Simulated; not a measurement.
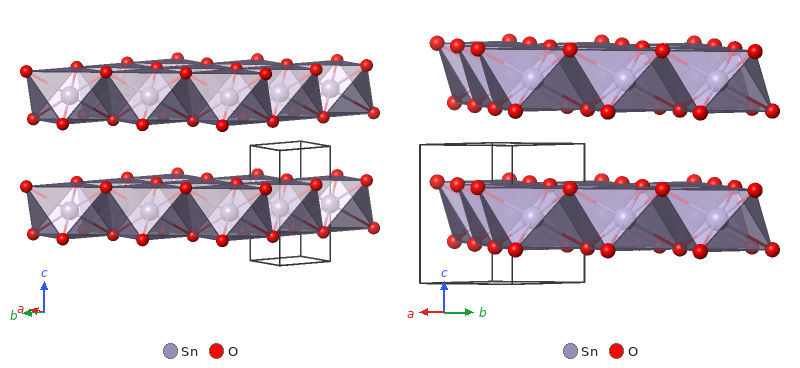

Polyhedra are drawn about Sn (bonds: O–Sn below 2.4 Å); other atoms are plain spheres. Two views of the same piece.

The compound is SnO2 (space group P-3m1, No. 164), taken as the geometry relaxed with DFT PBE+D3(BJ), scalar-relativistic, plane waves, PAW; the starting structure was generated, so it need not be a known form of this composition.

### What figure surrounds each Sn atom, and what does it share with the other drawn polyhedra?

Sn: SnO6 octahedron, sharing edges with six neighbours.

### How do these polyhedra hang together as a whole?

They form layers of edge-sharing octahedra parallel to (001).

Cost: the PBE+D3(BJ) cell relaxation behind this (3 atoms in its input) took 14 s of wall time on one thread of Arm Neoverse V2, with a peak memory of 0.36 GiB. The host was shared with other jobs. The program was a development build.
